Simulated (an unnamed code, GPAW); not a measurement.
# Work function of a 7-layer slab of Co(0001) at several levels, part 2 of 4

Wanted: work functions and dipole of a 7-layer slab of Co(0001), with the cost of each level.

GPAW 26.7.0 and the unnamed code; unnamed-code plane waves; slab in vacuum with a dipole correction, relaxation (the session's first sound run).

So far: Set-up; Relaxing the atoms.

### Step 2. Relaxing the atoms (continued)

The electrostatic potential energy of an electron (with the applied field's), less the Fermi level, planar mean oscillates, so the rows of the table below give means over windows of 2.06 Å about each position, cut where the curve ends. Its maxima inside the range that stand out by 2 % of the span (Å: eV): 9.0: -0.777, 11.0: -0.715, 13.1: -0.891, 15.1: -1.07, 17.0: -0.801, 19.1: -1.47. Its minima: 7.9: -19.9, 10.0: -20.2, 12.0: -20.2, 14.1: -20.2, 16.0: -20.0, 18.1: -20.2, 20.1: -19.9.

The electrostatic potential energy of an electron (with the applied field's), less the Fermi level, planar mean by z; means over each step:

```csv
z (Å),"electrostatic potential energy of an electron (with the applied field's), less the Fermi level, planar mean (eV)"
1.03,4.97
3.09,4.98
5.15,4.89
7.21,-5.90
9.27,-10.6
11.33,-10.6
13.39,-10.8
15.45,-10.8
17.51,-10.6
19.57,-11.1
21.63,2.28
23.69,4.91
25.75,4.92
27.81,4.93
```

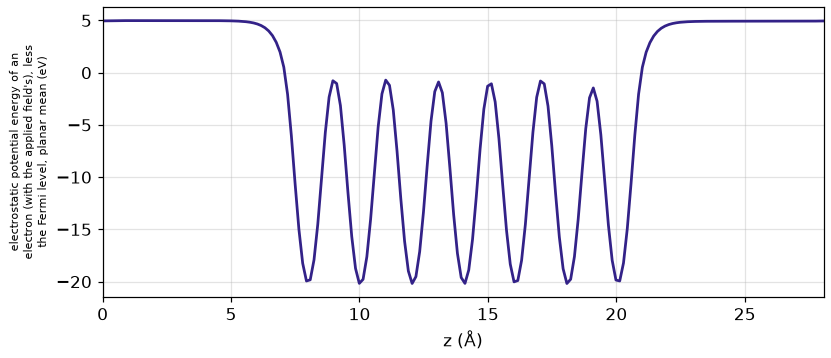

Electrostatic potential energy of an electron (with the applied field's), less the Fermi level, planar mean, plotted against z.

The valence density, planar mean (density) oscillates, so the rows of the table below give means over windows of 2.06 Å about each position, cut where the curve ends. Its maxima inside the range that stand out by 2 % of the span (Å: e/Å³): 7.9: 4.02, 10.0: 4.10, 12.0: 4.14, 14.1: 4.13, 16.0: 4.03, 18.1: 4.11, 20.1: 4.01. Its minima: 9.0: 0.304, 11.0: 0.301, 13.1: 0.312, 15.1: 0.318, 17.0: 0.303, 19.1: 0.337.

Table of valence density, planar mean by z; means over each step:

```csv
z (Å),density (e/Å³),rho spin (e/Å³)
3.09,1.8e-5,-4.9e-6
5.15,0.00330,-3.0e-4
7.21,1.16,0.126
9.27,1.54,0.153
11.33,1.54,0.149
13.39,1.57,0.149
15.45,1.56,0.148
17.51,1.53,0.149
19.57,1.57,0.153
21.63,0.110,0.00862
23.69,4.6e-4,-6.2e-5
25.75,0,-8.0e-7
```

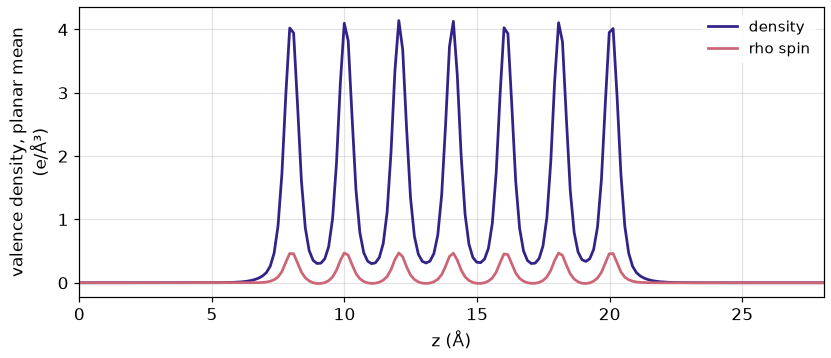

Valence density, planar mean, plotted against z.

Site moment by atom:

```csv
atom,site moment (μB)
Co1,1.81
Co2,1.75
Co3,1.70
Co4,1.69
Co5,1.69
Co6,1.73
Co7,1.78
```

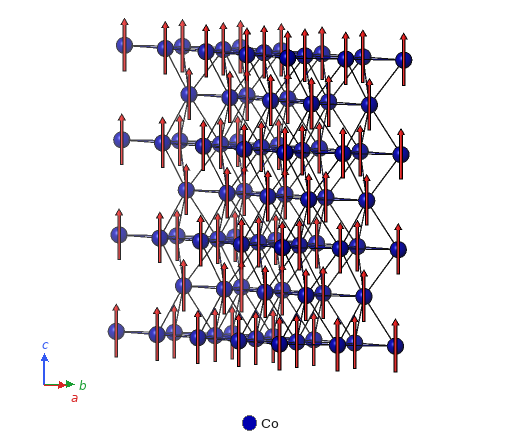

Site moment as arrows, the longest 1.81 μB. Up and down stand for the sign. Arrows give size and sign along the axis of quantisation, drawn up and down the page. 4×2×1 cells are drawn. Some periodic images of atoms are drawn too.

The relaxation lowered the energy of the cell by 0.0260 eV.

### Step 3. Plane waves, PBE

With the geometry fixed, the planar mean of the potential gives the vacuum level on each side.

This step: GPAW, PAW setups; slab in vacuum (GPAW 26.7.0).

run.py

```python
import json
import numpy as np
from ase import Atoms
from gpaw import GPAW, PW

slab = Atoms(
    ['Co', 'Co', 'Co', 'Co', 'Co', 'Co', 'Co'],
    positions=[
        [0.00000, 0.00000, 8.00000],
        [2.51000, 1.44915, 10.03561],
        [0.00000, 0.00000, 12.07122],
        [2.51000, 1.44915, 14.07778],
        [0.00000, 0.00000, 16.08028],
        [2.51000, 1.44915, 18.11457],
        [0.00000, 0.00000, 20.06521]],
    cell=[[2.51, 0.0, 0.0], [1.255, 2.17372, 0.0], [0.0, 0.0, 28.21366]],
    pbc=[True, True, False],
    magmoms=[1.7, 1.7, 1.7, 1.7, 1.7, 1.7, 1.7])

slab.calc = GPAW(mode=PW(400), xc='PBE', kpts={'size': (14, 14, 1), 'gamma': True},
                 occupations={'name': 'fermi-dirac', 'width': 0.1}, nbands='140%',
                 convergence={'density': 1e-05}, maxiter=200,
                 poissonsolver={'dipolelayer': 'xy'},
                 symmetry={'tolerance': 1e-3}, txt='slab.txt')
result = {}
energy = slab.get_potential_energy()
fermi = slab.calc.get_fermi_level()
v = slab.calc.get_electrostatic_potential().mean((0, 1)) - fermi
n = slab.calc.get_pseudo_density().mean((0, 1))
L = slab.cell[2, 2]
z = np.arange(len(v)) * L / len(v)
low, high = slab.positions[:, 2].min(), slab.positions[:, 2].max()
below, above = np.interp([low - 5.8, high + 5.8], z, v)
slopes = [np.interp(x, z, np.gradient(v, z)) for x in (low - 5.8, high + 5.8)]
eps = np.array([[slab.calc.get_eigenvalues(k, s) for k in range(len(slab.calc.get_ibz_k_points()))]
                for s in range(slab.calc.get_number_of_spins())]) - fermi
top, bottom = eps[eps < 0].max(), eps[eps > 0].min()
dipole = slab.get_dipole_moment()[2]
print(f'energy {energy:.4f} eV, Fermi level {fermi:.4f} eV, dipole {dipole:.5f} e A')
print(f'potential 5.8 A off the faces, from the Fermi level: lower {below:.4f} eV, upper {above:.4f} eV')
print(f'slope of the potential there: lower {slopes[0]:.5f}, upper {slopes[1]:.5f} eV/A')
print(f'nearest levels on the mesh: {top:.4f} and {bottom:.4f} eV')
print('magnetic moment', round(slab.get_magnetic_moment(), 3))
result.update(energy=energy, fermi=fermi, dipole=dipole, below=below, above=above, slopes=slopes, edges=[top, bottom],
              z=z.tolist(), v=v.tolist(), n=n.tolist(), positions=slab.positions.tolist(),
              forces=slab.get_forces(apply_constraint=False).tolist(), moments=slab.get_magnetic_moments().tolist())
json.dump(result, open('result.json', 'w'))
```

Launch:

```console
OMP_NUM_THREADS=1 OPENBLAS_NUM_THREADS=1 python run.py
```

Numbers of over 12 decimals in the logs are rounded to 6 here.

Log:

```text
energy -54.3385 eV, Fermi level 2.8402 eV, dipole 0.00185 e A
potential 5.8 A off the faces, from the Fermi level: lower 4.9968 eV, upper 4.9422 eV
slope of the potential there: lower -0.00053, upper 0.00039 eV/A
nearest levels on the mesh: -0.0088 and 0.0017 eV
magnetic moment 11.66
```

This step gave:

| Quantity | Value |
| --- | --- |
| dipole along the normal | 0.001848 e·Å |
| levels nearest the Fermi level on the mesh | -0.008849, 0.001700 eV from the Fermi level |
| upper work function | 4.942 eV |
| lower work function | 4.997 eV |
| site moments | 1.798, 1.745, 1.694, 1.692, 1.691, 1.726, 1.775 μB |
| sum of the site moments | 12.12 μB |

The electrostatic potential energy of an electron (without an applied field's), less the Fermi level, planar mean oscillates, so the rows of the table below give means over windows of 1.99 Å about each position, cut where the curve ends. Its maxima inside the range that stand out by 2 % of the span (Å: eV): 9.0: -0.706, 11.1: -0.698, 13.1: -0.890, 15.0: -0.946, 17.1: -0.750, 19.1: -1.43. Its minima: 8.0: -23.5, 10.0: -23.9, 12.1: -23.6, 14.1: -23.7, 16.1: -23.8, 18.1: -23.7, 20.1: -23.7.

The electrostatic potential energy of an electron (without an applied field's), less the Fermi level, planar mean by z; means over each step:

```csv
z (Å),"electrostatic potential energy of an electron (without an applied field's), less the Fermi level, planar mean (eV)"
0.99,4.99
2.98,5.00
4.97,4.94
6.96,-2.77
8.95,-10.1
10.94,-10.1
12.93,-10.4
14.92,-10.5
16.91,-10.2
18.90,-11.2
20.89,-5.60
22.88,4.85
24.87,4.94
26.86,4.94
```

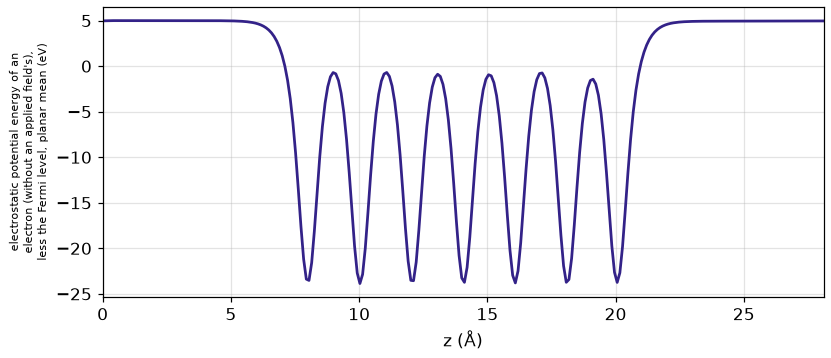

Electrostatic potential energy of an electron (without an applied field's), less the Fermi level, planar mean against z.

The pseudo valence density, planar mean oscillates, so the rows of the table below give means over windows of 2.09 Å about each position, cut where the curve ends. Its maxima inside the range that stand out by 2 % of the span (Å: e/Å³): 7.9: 1.77, 10.0: 1.81, 12.1: 1.77, 14.0: 1.74, 16.1: 1.80, 18.2: 1.75, 20.1: 1.81. Its minima: 9.0: 0.301, 11.1: 0.300, 13.2: 0.321, 15.0: 0.314, 17.1: 0.301, 19.0: 0.342.

Table of pseudo valence density, planar mean by z; means over each step:

```csv
z (Å),"pseudo valence density, planar mean (e/Å³)"
3.13,2.2e-5
5.22,0.00414
7.31,0.632
9.40,0.812
11.49,0.809
13.58,0.814
15.67,0.810
17.77,0.803
19.85,0.800
21.95,0.0402
24.03,2.0e-4
26.12,0
```

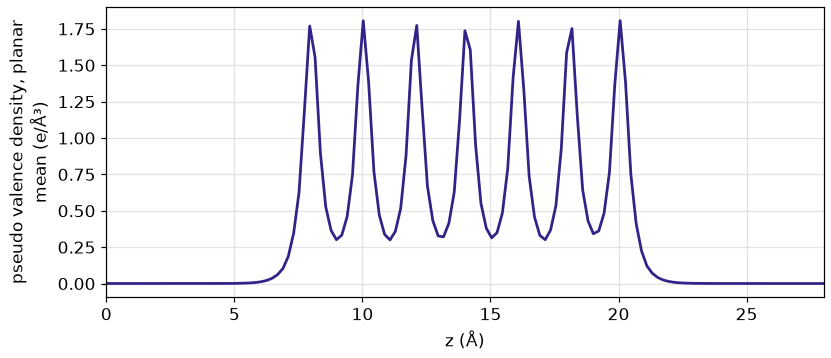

Pseudo valence density, planar mean, plotted against z.

Force by atom:

```csv
atom,x (eV/Å),y (eV/Å),z (eV/Å),size
Co1,0.000,0.000,0.392,0.392
Co2,0.000,0.000,-0.369,0.369
Co3,0.000,0.000,-0.080,0.080
Co4,0.000,0.000,0.000,0.000
Co5,0.000,0.000,0.004,0.004
Co6,0.000,0.000,-0.013,0.013
Co7,0.000,0.000,0.065,0.065
```

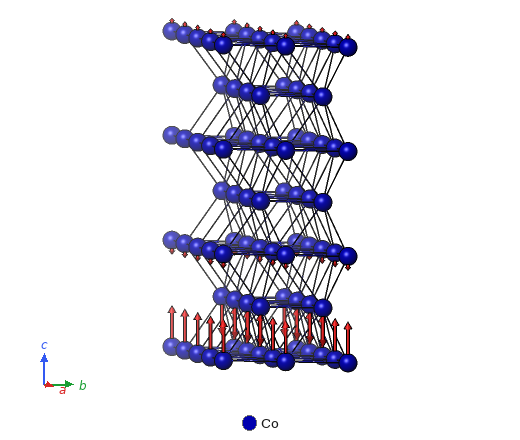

Force as arrows, the longest 0.392 eV/Å. 4×2×1 cells are drawn. Some periodic images of atoms are drawn too.

The potential is flat to 5.3e-4 eV/Å where it is read, so the vacuum is wide enough. The geometry is the other program's minimum; here the largest force on a free atom is 0.065 eV/Å.

### Step 4. Self-consistent run: xc = "revPBE"

The same geometry under revPBE, to see how far the functional moves the levels against the vacuum.

run.py, as its differences from that of step 3:

```diff
@@ -19,3 +19,3 @@
 
-slab.calc = GPAW(mode=PW(400), xc='PBE', kpts={'size': (14, 14, 1), 'gamma': True},
+slab.calc = GPAW(mode=PW(400), xc='revPBE', kpts={'size': (14, 14, 1), 'gamma': True},
                  occupations={'name': 'fermi-dirac', 'width': 0.1}, nbands='140%',
```

Log:

```text
energy -51.6572 eV, Fermi level 2.9640 eV, dipole 0.00195 e A
potential 5.8 A off the faces, from the Fermi level: lower 4.8516 eV, upper 4.7937 eV
slope of the potential there: lower -0.00059, upper 0.00040 eV/A
nearest levels on the mesh: -0.0022 and 0.0079 eV
magnetic moment 11.738
```

Numbers from this step:

| Item | Value |
| --- | --- |
| dipole along the normal | 0.001947 e·Å |
| levels nearest the Fermi level on the mesh | -0.002229, 0.007930 eV from the Fermi level |
| upper work function | 4.794 eV |
| lower work function | 4.852 eV |
| site moments | 1.816, 1.763, 1.713, 1.710, 1.711, 1.743, 1.792 μB |
| sum of the site moments | 12.25 μB |

The electrostatic potential energy of an electron (without an applied field's), less the Fermi level, planar mean oscillates, so the rows of the table below give means over windows of 1.99 Å about each position, cut where the curve ends. Its maxima inside the range that stand out by 2 % of the span (Å: eV): 9.0: -0.820, 11.1: -0.810, 13.1: -1.00, 15.0: -1.06, 17.1: -0.861, 19.1: -1.55. Its minima: 8.0: -23.6, 10.0: -24.0, 12.1: -23.6, 14.1: -23.8, 16.1: -23.9, 18.1: -23.8, 20.1: -23.8.

Electrostatic potential energy of an electron (without an applied field's), less the Fermi level, planar mean against z; means over each step:

```csv
z (Å),"electrostatic potential energy of an electron (without an applied field's), less the Fermi level, planar mean (eV)"
0.99,4.85
2.98,4.85
4.97,4.79
6.96,-2.89
8.95,-10.2
10.94,-10.2
12.93,-10.5
14.92,-10.6
16.91,-10.3
18.90,-11.3
20.89,-5.71
22.88,4.70
24.87,4.79
26.86,4.79
```

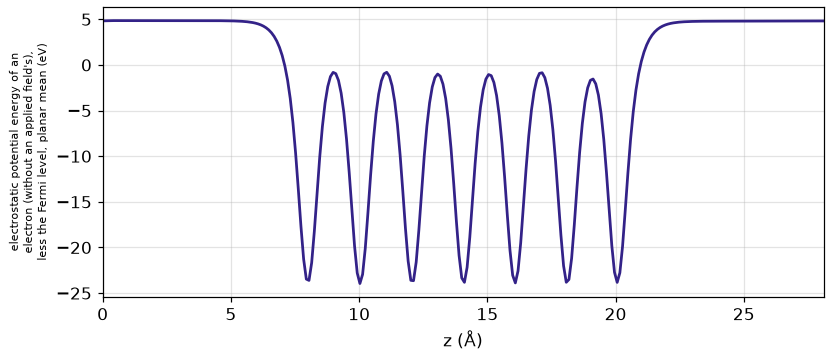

Electrostatic potential energy of an electron (without an applied field's), less the Fermi level, planar mean against z.

The pseudo valence density, planar mean oscillates, so the rows of the table below give means over windows of 2.09 Å about each position, cut where the curve ends. Its maxima inside the range that stand out by 2 % of the span (Å: e/Å³): 7.9: 1.77, 10.0: 1.81, 12.1: 1.77, 14.0: 1.74, 16.1: 1.80, 18.2: 1.75, 20.1: 1.81. Its minima: 9.0: 0.301, 11.1: 0.299, 13.2: 0.320, 15.0: 0.314, 17.1: 0.301, 19.0: 0.342.

Table of pseudo valence density, planar mean by z; means over each step:

```csv
z (Å),"pseudo valence density, planar mean (e/Å³)"
3.13,2.3e-5
5.22,0.00409
7.31,0.632
9.40,0.812
11.49,0.809
13.58,0.814
15.67,0.810
17.77,0.803
19.85,0.800
21.95,0.0401
24.03,2.0e-4
26.12,2.0e-6
```

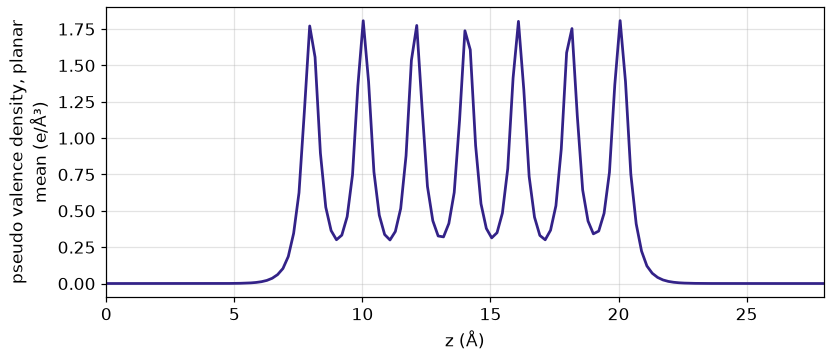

Pseudo valence density, planar mean against z.

Site moment by atom:

```csv
atom,site moment (μB)
Co1,1.82
Co2,1.76
Co3,1.71
Co4,1.71
Co5,1.71
Co6,1.74
Co7,1.79
```

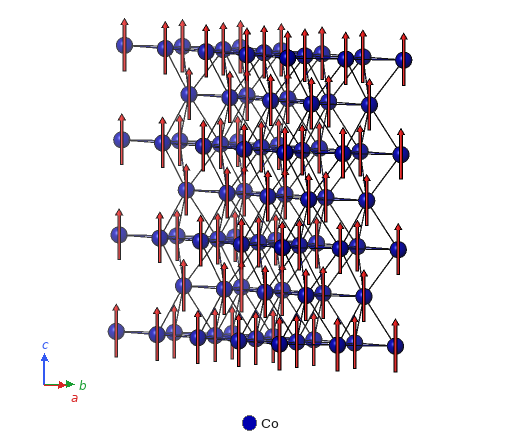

Site moment as arrows, the longest 1.82 μB. Up and down stand for the sign. Arrows give size and sign along the axis of quantisation, drawn up and down the page. 4×2×1 cells are drawn. Some periodic images of atoms are drawn too.

Force by atom:

```csv
atom,x (eV/Å),y (eV/Å),z (eV/Å),size
Co1,0.000,0.000,0.245,0.245
Co2,0.000,0.000,-0.371,0.371
Co3,0.000,0.000,-0.087,0.087
Co4,0.000,0.000,0.001,0.001
Co5,0.000,0.000,0.010,0.010
Co6,0.000,0.000,-0.024,0.024
Co7,0.000,0.000,0.226,0.226
```

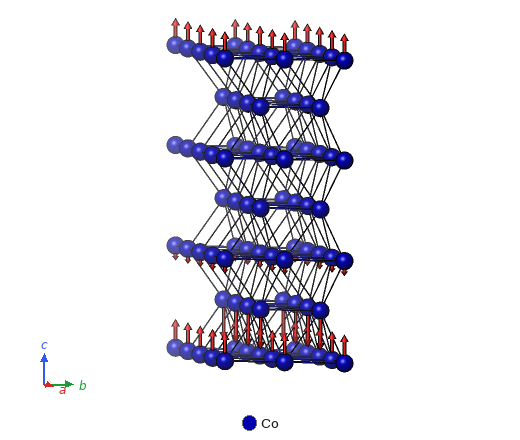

Force as arrows, the longest 0.371 eV/Å. 4×2×1 cells are drawn. Some periodic images of atoms are drawn too.

The upper face's work function is 4.794 eV, against 4.942 eV in the first plane-wave PBE run at this geometry.

### Step 5. OptPBE vdW: xc = "optPBE-vdW"

The same geometry under optPBE-vdW, to see how far the functional moves the levels against the vacuum (the van der Waals functionals take revPBE setups).

run.py, as its differences from that of step 4:

```diff
@@ -19,3 +19,3 @@
 
-slab.calc = GPAW(mode=PW(400), xc='revPBE', kpts={'size': (14, 14, 1), 'gamma': True},
+slab.calc = GPAW(mode=PW(400), xc='optPBE-vdW', kpts={'size': (14, 14, 1), 'gamma': True},
                  occupations={'name': 'fermi-dirac', 'width': 0.1}, nbands='140%',
```

Log:

```text
energy -121.0906 eV, Fermi level 2.7321 eV, dipole 0.00173 e A
potential 5.8 A off the faces, from the Fermi level: lower 5.1691 eV, upper 5.1186 eV
slope of the potential there: lower -0.00056, upper 0.00044 eV/A
nearest levels on the mesh: -0.0019 and 0.0024 eV
magnetic moment 11.374
```

Numbers from this step:

| Quantity | Value |
| --- | --- |
| dipole along the normal | 0.001732 e·Å |
| levels nearest the Fermi level on the mesh | -0.001864, 0.002438 eV from the Fermi level |
| upper work function | 5.119 eV |
| lower work function | 5.169 eV |
| site moments | 1.756, 1.699, 1.646, 1.648, 1.643, 1.682, 1.734 μB |
| sum of the site moments | 11.81 μB |

The electrostatic potential energy of an electron (without an applied field's), less the Fermi level, planar mean oscillates, so the rows of the table below give means over windows of 1.99 Å about each position, cut where the curve ends. Its maxima inside the range that stand out by 2 % of the span (Å: eV): 9.0: -0.762, 11.1: -0.753, 13.1: -0.947, 15.0: -1.00, 17.1: -0.806, 19.1: -1.49. Its minima: 8.0: -23.4, 10.0: -23.7, 12.1: -23.4, 14.1: -23.6, 16.1: -23.6, 18.1: -23.6, 20.1: -23.6.

The electrostatic potential energy of an electron (without an applied field's), less the Fermi level, planar mean by z; means over each step:

```csv
z (Å),"electrostatic potential energy of an electron (without an applied field's), less the Fermi level, planar mean (eV)"
0.99,5.17
2.98,5.17
4.97,5.10
6.96,-2.67
8.95,-10.0
10.94,-10.1
12.93,-10.4
14.92,-10.4
16.91,-10.1
18.90,-11.1
20.89,-5.50
22.88,5.00
24.87,5.12
26.86,5.12
```

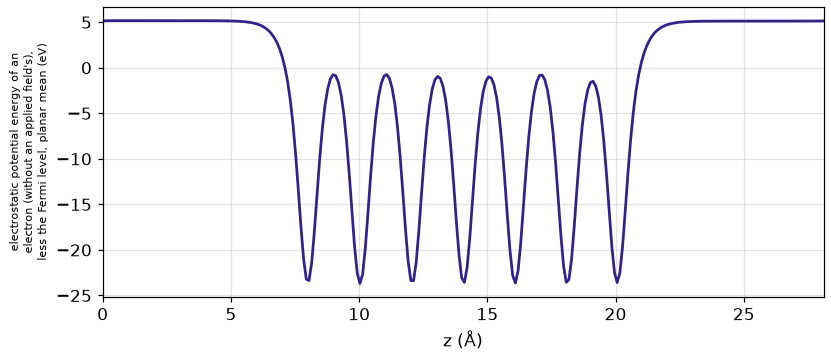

Electrostatic potential energy of an electron (without an applied field's), less the Fermi level, planar mean against z.

The upper face's work function is 5.119 eV, against 4.942 eV in the first plane-wave PBE run at this geometry.

### Step 6. Self-consistent run: xc = "vdW-DF2"

The same geometry under vdW-DF2, to see how far the functional moves the levels against the vacuum (the van der Waals functionals take revPBE setups).

run.py, as its differences from that of step 5:

```diff
@@ -19,3 +19,3 @@
 
-slab.calc = GPAW(mode=PW(400), xc='optPBE-vdW', kpts={'size': (14, 14, 1), 'gamma': True},
+slab.calc = GPAW(mode=PW(400), xc='vdW-DF2', kpts={'size': (14, 14, 1), 'gamma': True},
                  occupations={'name': 'fermi-dirac', 'width': 0.1}, nbands='140%',
```

Log:

```text
energy -412.4528 eV, Fermi level 2.6824 eV, dipole 0.00166 e A
potential 5.8 A off the faces, from the Fermi level: lower 5.3630 eV, upper 5.3157 eV
slope of the potential there: lower -0.00357, upper 0.00326 eV/A
nearest levels on the mesh: -0.0062 and 0.0064 eV
magnetic moment 11.032
```

This step gave:

- dipole along the normal: 0.001657 e·Å
- levels nearest the Fermi level on the mesh: -0.006224, 0.006440 eV from the Fermi level
- upper work function: 5.316 eV
- lower work function: 5.363 eV
- site moments: 1.702, 1.649, 1.588, 1.600, 1.585, 1.635, 1.684 μB
- sum of the site moments: 11.44 μB

The upper face's work function is 5.316 eV, against 4.942 eV in the first plane-wave PBE run at this geometry.

(Continued in part 3 of 4.)

[Logs are printed without paths, hosts, clocks, repeated set-up lines and the standing remarks that a program may print on its own settings, such as how far it seeks lower states.]

[Hosts, paths, dates, database ids (printed as entryN), source tags and the programs' standing remarks are cut or masked in the printed files.]
